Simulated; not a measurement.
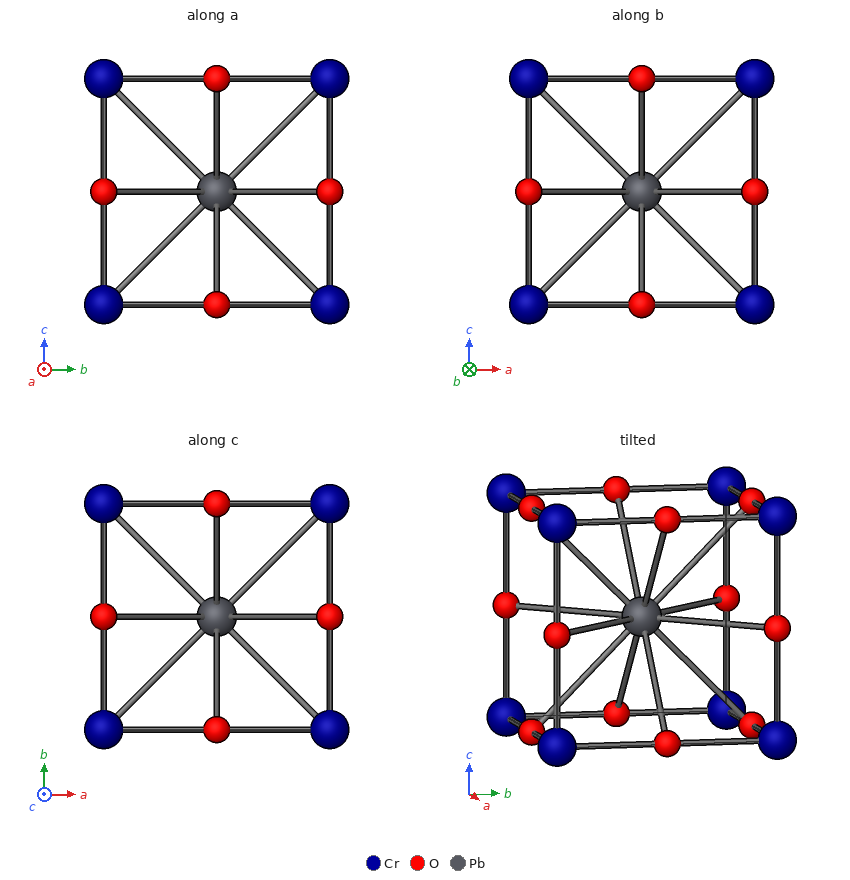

Ball-and-stick representation of a periodic structure, projected along the a axis, along the b axis, along the c axis and slightly off an axis. The edges of the conventional unit cell are marked.

Lattice parameters: a = 3.7153 Å, b = 3.7153 Å, c = 3.7153 Å, α = 90.000°, β = 90.000°, γ = 90.000°.

Record the structure as a CIF with its space group and independent sites.

```cif
data_structure
_symmetry_space_group_name_H-M 'P m -3 m'
_symmetry_Int_Tables_number 221
_cell_length_a 3.7153
_cell_length_b 3.7153
_cell_length_c 3.7153
_cell_angle_alpha 90.000
_cell_angle_beta 90.000
_cell_angle_gamma 90.000
_cell_volume 51.28
loop_
_atom_site_label
_atom_site_type_symbol
_atom_site_symmetry_multiplicity
_atom_site_Wyckoff_symbol
_atom_site_fract_x
_atom_site_fract_y
_atom_site_fract_z
_atom_site_occupancy
Cr1 Cr 1 a 0.0000 0.0000 0.0000 1
O1 O 3 d 0.5000 0.0000 0.0000 1
Pb1 Pb 1 b 0.5000 0.5000 0.5000 1
```

Note that this is a generated cell, made by putting these elements into a known structure type (the compound may or may not exist in this form), and that it hasn't been relaxed. It was the input of a calculation with the program.

At this level of theory the cell isn't at rest (compressed, at 31 GPa), so its distances can differ from those at equilibrium, the more so the softer the solid.

Run time: the run behind this (5 atoms in its input) took 46 s on one thread (processor not recorded). The program was a development build.
